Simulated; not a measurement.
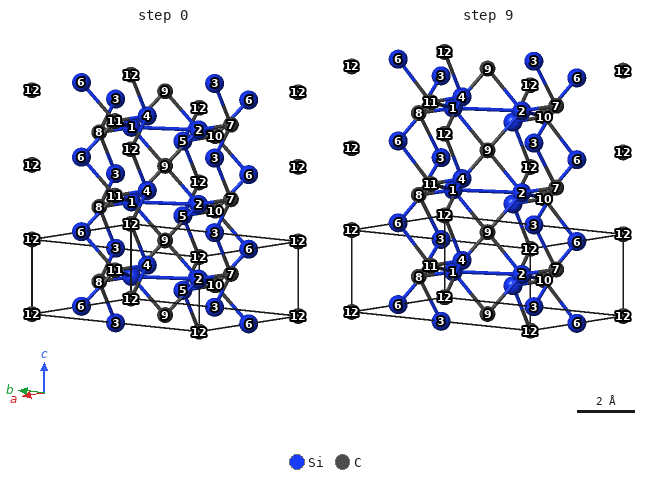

The structure of a crystal of SiC (a generated structure, set up in Pbam) (coarse preliminary run) before (left) and after (right) a relaxation, at one scale.

The picture is a ball-and-stick view of the cell of the calculation, repeated 1 × 1 × 3 with one cell outlined, seen from a free direction.

All numbers below come from DFT PBE, scalar-relativistic, plane waves, PAW. Set-up: plane-wave cutoff 420 eV; k-point mesh 4 × 2 × 6; occupations gaussian; smearing width 0.1 eV; no spin polarisation; cell and atoms relaxed; force threshold 0.04 eV/Å; at most 70 steps.

Question: What changed between the two?

Answer: After 6 accepted moves (9 points after the start) the energy has fallen by 255 meV per atom. Largest force component: 2.2 eV/Å at the start, 0.0011 eV/Å at the end. The pressure goes from 33.64 to 0.02 GPa. The line search rejected the trial step at point 3 of the run, counted from 0. The SCF was repeated twice at an unchanged geometry on a basis and grid sized afresh for the cell, which shifted the energy by 5.5 meV per atom at most. The largest moves relative to the cell, 0.17 Å, are those of C7, C8, C10 and C11. C10 goes roughly along −a. Largest moves by element: C 0.17 Å, Si 0.04 Å. Cell: a 5.568 → 5.217 Å (−6.3 %), b 7.679 → 8.203 Å (+6.8 %), c 2.675 → 2.934 Å (+9.7 %). Volume +9.8 %. Near-neighbour distances that change, for instance: Si3–C7 1.826 → 1.955 Å, Si1–C9 1.826 → 1.947 Å, Si1–Si2 2.485 → 2.560 Å, Si1–C8 1.816 → 1.849 Å. Among the angles between lasting bonds that change: C8–Si4–C11 122.0° → 112.5°, Si2–C10–Si6 113.0° → 121.6°, Si5–Si4–C8 125.1° → 133.5°. The space group stays Pbam (No. 55).

Limits of the set-up: the k-point mesh may be coarse for a cell with partly filled bands.

Run time: the PBE cell relaxation behind this (12 atoms in its input) took 71 s (wall time) on one thread of Intel Xeon, with a peak memory of 0.44 GiB. Launch command: `dft run input.yaml --threads 1 --pin off --max-ram 2560MiB --backend cpu --events-out ev --progress --plain --runs-dir out`. The host was shared, and the program was a development build.
